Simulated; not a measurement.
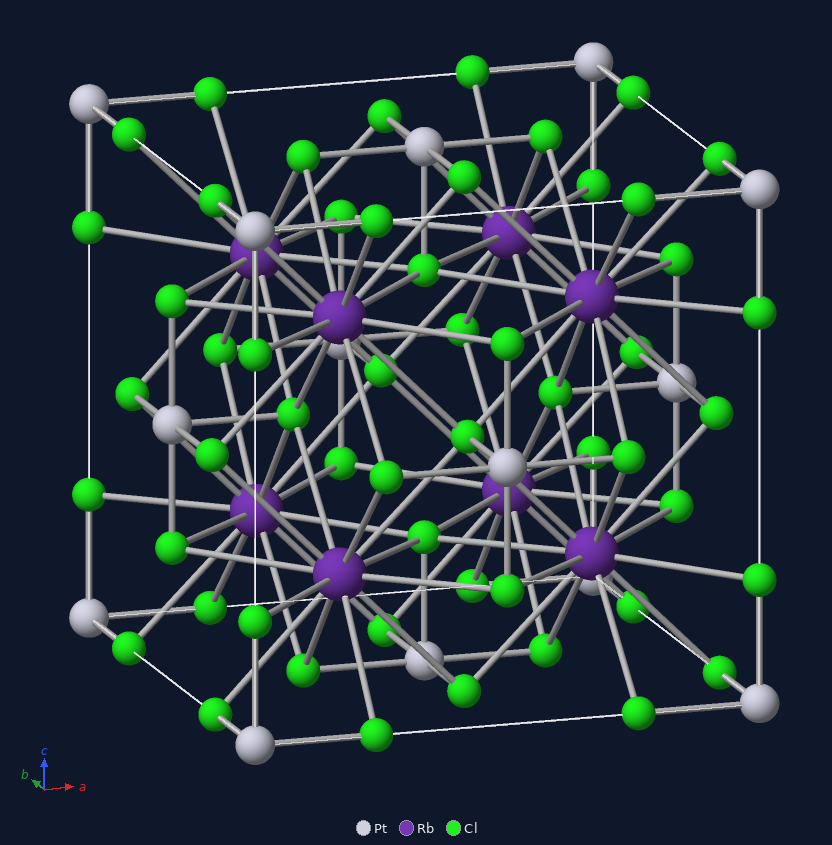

Ball-and-stick representation of a periodic structure, projected slightly off an axis. Atoms at the boundary of the conventional unit cell (the box) are drawn once for each face, edge or corner they touch. Cell: a = 10.10 Å, b = 10.10 Å, c = 10.10 Å, α = 90.00°, β = 90.00°, γ = 90.00°.

The picture shows a generated cell, made by putting these elements into a known structure type (the compound may or may not exist in this form); the geometry isn't optimised. It was run through an electronic-structure code as a DFT input.

Q: Caption:

A: Chemical formula Rb2PtCl6. Its lattice is face-centred cubic, its space group Fm-3m (No. 225). The cell has 36 atoms, namely 8 Rb, 4 Pt, 24 Cl. Pt is linked to six Cl in an octahedral arrangement at about 2.4 Å. The Rb atoms are each bonded to twelve Cl in a cuboctahedral arrangement at about 3.6 Å. Each Cl has four Rb and one Pt in a distorted square pyramidal arrangement (about 3.6 Å to Rb, 2.4 Å to Pt). With all bonds counted the structure is a three-dimensional framework. Leaving out the bonds to Rb, what remains is separate PtCl6 groups.

All computed values are from DFT, PAW plane waves, r2SCAN. Settings: a basis cut at 500 eV, k-points about 0.22 Å⁻¹ apart, Gaussian smearing of 0.13 eV, no spin polarisation.

Q: Is the electronic structure metallic or gapped?

A: A semiconductor at this level, with a gap of 1.84 eV on the k-mesh.

Q: Give the Bader charge of each element.

A: Rb +0.89 e; Pt +1.03 e; Cl -0.47 e.

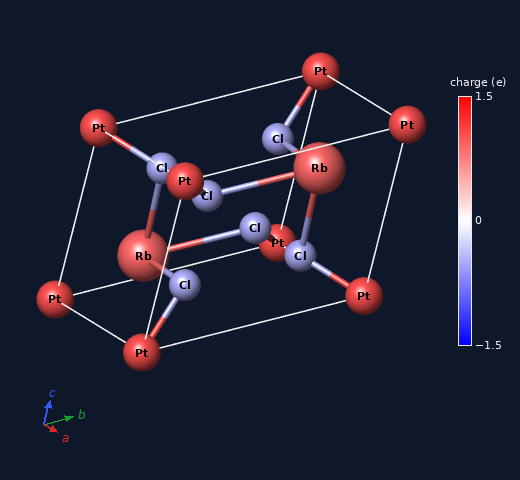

The atoms coloured by those charges. The run's cell of 9 atoms is drawn, so axes and origin can differ from the first picture.

Q: Does the calculation find this structure at rest?

A: No. The largest force is 1.04 eV/Å, on Cl. The pressure is -3.3 GPa, so the cell would contract.

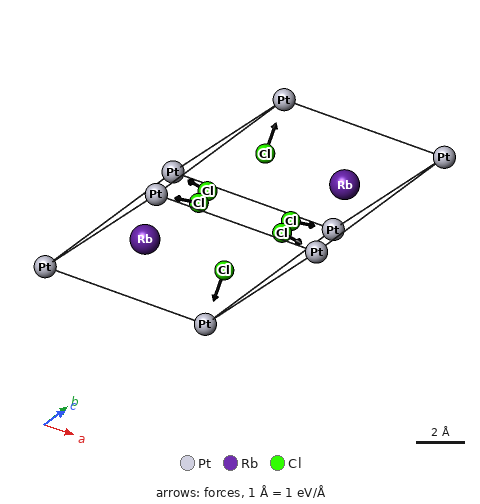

The forces as arrows. The run's cell of 9 atoms is drawn, so axes and origin can differ from the first picture.

The run behind this (9 atoms in its input) took 78 s (wall time) on one thread (processor not recorded). The program was a development build.
